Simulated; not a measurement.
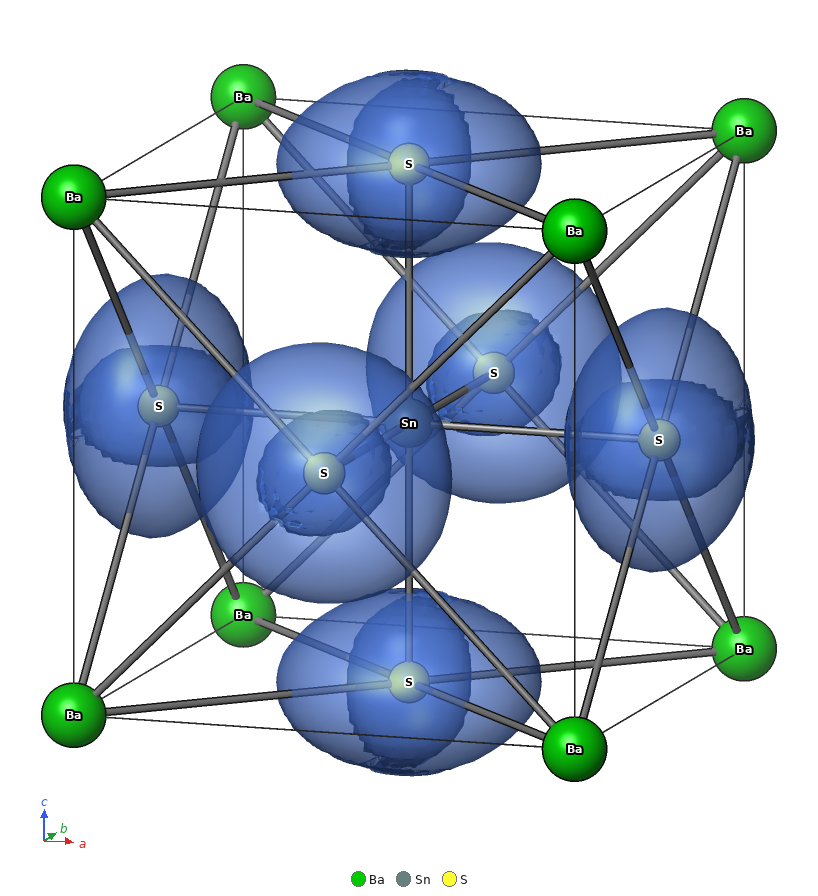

The picture shows: BaSnS$_{3}$. Isosurface of the ELF at 0.8 (blue), seen slightly off an axis. Core shells and regions of very low density are left out. Sticks mark near contacts.

Space group Pm-3m; started from the cubic perovskite prototype, which need not be the ambient phase.

Computed with an electronic-structure code, DFT, r2SCAN+rVV10, plane waves, PAW.

In a PAW calculation such maps are meaningful between the atoms, not at the nuclei.

```yaml
crystal:
  lattice:
    - [5.02281, 0.00000, 0.00000]
    - [0.00000, 5.02281, 0.00000]
    - [0.00000, 0.00000, 5.02281]
  atoms:
    - { symbol: Ba, position: [0.00000, 0.00000, 0.00000] }
    - { symbol: Sn, position: [0.50000, 0.50000, 0.50000] }
    - { symbol: S, position: [0.50000, 0.50000, 0.00000] }
    - { symbol: S, position: [0.50000, 0.00000, 0.50000] }
    - { symbol: S, position: [0.00000, 0.50000, 0.50000] }
```

**What do the ELF domains correspond to?**

The surface consists of three regions wrapped around S (the valence shell of each), counted in one cell of 5 atoms. Any copies at cell faces, edges or corners count once.

Values along some short contacts:
Sn–S (2.51 Å): the ELF peaks at about 0.80 in the valence shell of S, 0.8 Å from its nucleus, and is about 0.50 at the midpoint. Ba–S (3.55 Å): the ELF is about 0.05 at the midpoint: a closed-shell, largely ionic contact.

Time and hardware: the r2SCAN+rVV10 single point behind this (5 atoms in its input) took 8.4 s (wall time) on 2 threads of AMD EPYC 7R13 (Zen 3), with a peak memory of 1 GiB. Launch command: `dft run input.yaml --threads 2 --pin off --max-ram 29491MiB --backend cpu --events-out ev --progress --plain --runs-dir out`. The host was shared with other jobs. The program was a development build.
